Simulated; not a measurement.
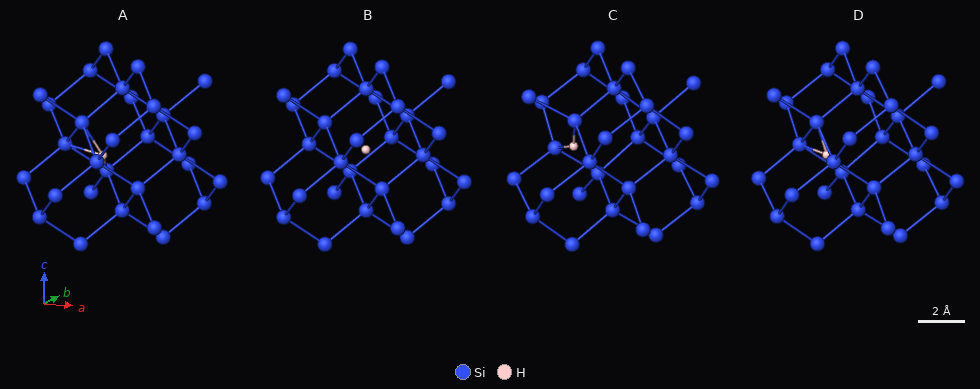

4 geometries from one relaxation of a defect cell of composition Si16H (cell charge +1), in shuffled order. The picture is a ball-and-stick view of the atoms within 5.0 Å of the atom that moves most (axes of the conventional cell (4 times the calculation's cell) (origin shifted)), seen slightly off an axis. Lengths and directions refer to the drawn axes.

It is an interstitial H in diamond Si. The run prepares the start of a later molecular dynamics calculation, from a guessed geometry.

Level of theory: DFT PBEsol, scalar-relativistic, plane waves, PAW. Set-up: plane-wave cutoff 420 eV; k-point mesh 2 × 2 × 2; occupations fermi dirac; smearing width 0.02 eV; no spin polarisation; atoms relaxed in a fixed cell; force threshold 0.08 eV/Å; at most 25 steps.

### Put them in the order of the run, from the start to the converged end.

B, A, D, C. They are steps 0, 5, 9, 14, at +0.996 eV per cell of the calculation, +0.516 eV per cell of the calculation, +0.301 eV per cell of the calculation relative to the last. After 14 geometry steps the energy has fallen by 0.996 eV per cell of the calculation. The largest force component goes from 0.26 to 0.078 eV/Å. The atom that moves furthest is the H atom (1.63 Å roughly along [−2 −1 0]). Largest moves by element: H 1.63 Å, Si 0.34 Å. The lattice vectors keep their values. Some distances before and after: H–Si 2.702 → 1.612 Å, H–Si 2.343 → 1.615 Å, Si–Si 2.351 → 2.951 Å, Si–Si 2.351 → 2.323 Å. New near contacts form: H–Si (2.34 → 1.61 Å), H–Si (2.70 → 1.61 Å). Bond angles that change, for instance: Si–Si–Si 109.5° → 99.2°, Si–Si–Si 109.5° → 102.6°, Si–Si–Si 109.5° → 115.6°.

Limits of the set-up: the program's low-accuracy preset was used; the periodic images lie only 7.7 Å apart, so the values are limited by the cell's size; the cell is charged, on a uniform background, and energies carry no finite-size correction.

Run time: the PBEsol relaxation behind this (17 atoms in its input) took 74 s on one thread of Arm Neoverse V1, with a peak memory of 0.54 GiB. Command: `dft run input.yaml --threads 1 --pin off --max-ram 3072MiB --backend cpu --events-out ev --progress --plain --runs-dir out`. The host was shared, so the time is rough. The program was a development build.
